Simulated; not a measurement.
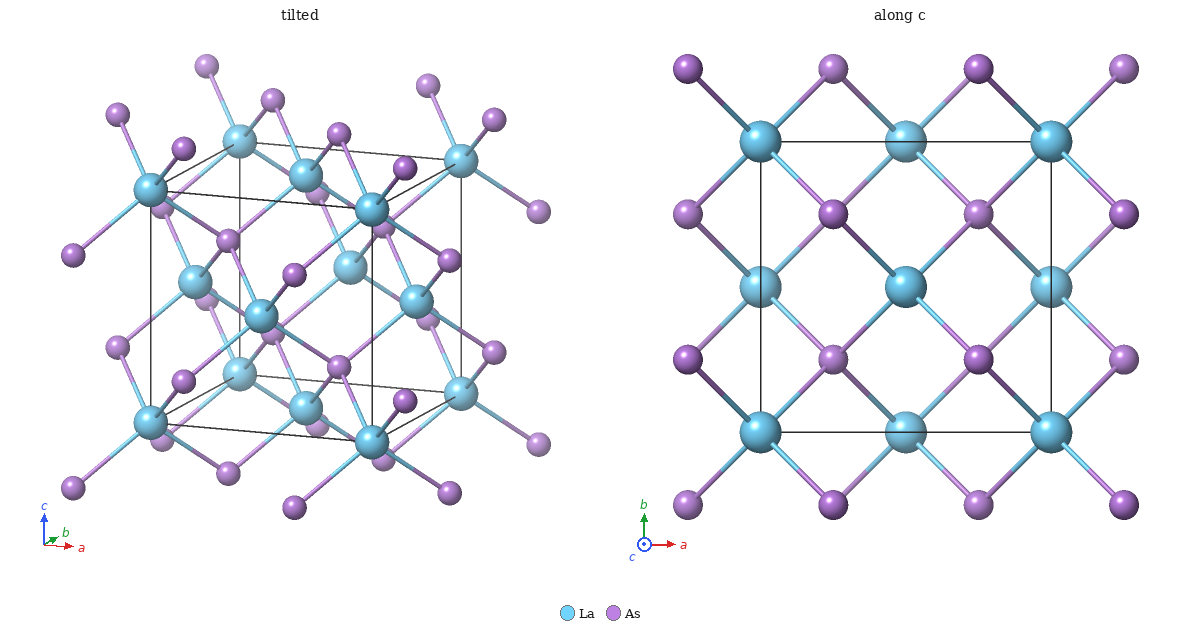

We look at a ball-and-stick model of the crystal slightly off an axis and along the c axis. Lines trace the edges of the conventional unit cell. A few atoms beyond the faces are included.

LaAs, space group F-43m (No. 216), a = 6.81 Å, b = 6.81 Å, c = 6.81 Å, α = 90.00°, β = 90.00°, γ = 90.00°.

Method: DFT PBE, scalar-relativistic, plane waves, PAW; 420 eV cutoff, k-points about 0.16 Å⁻¹ apart, Gaussian smearing of 0.05 eV, no spin polarisation.

Predict the gap.

Answer. A semiconductor at this level, with a gap of 1.46 eV on the k-mesh (the true edges may lie between mesh points, so the gap can be somewhat smaller).

What is the computed pressure?

Answer. The computed pressure is -0.1 GPa, close to zero.

The structure comes from a structure type filled with these elements by a generator (whether the compound takes this form wasn't checked). The cell was then set to another volume. A calculation with the program used it as input.

Run time: the PBE single point behind this (2 atoms in its input) took 3.5 s of wall time on 2 threads of Arm Neoverse V2, with a peak memory of 0.4 GiB. The host was shared, and the program was a development build.
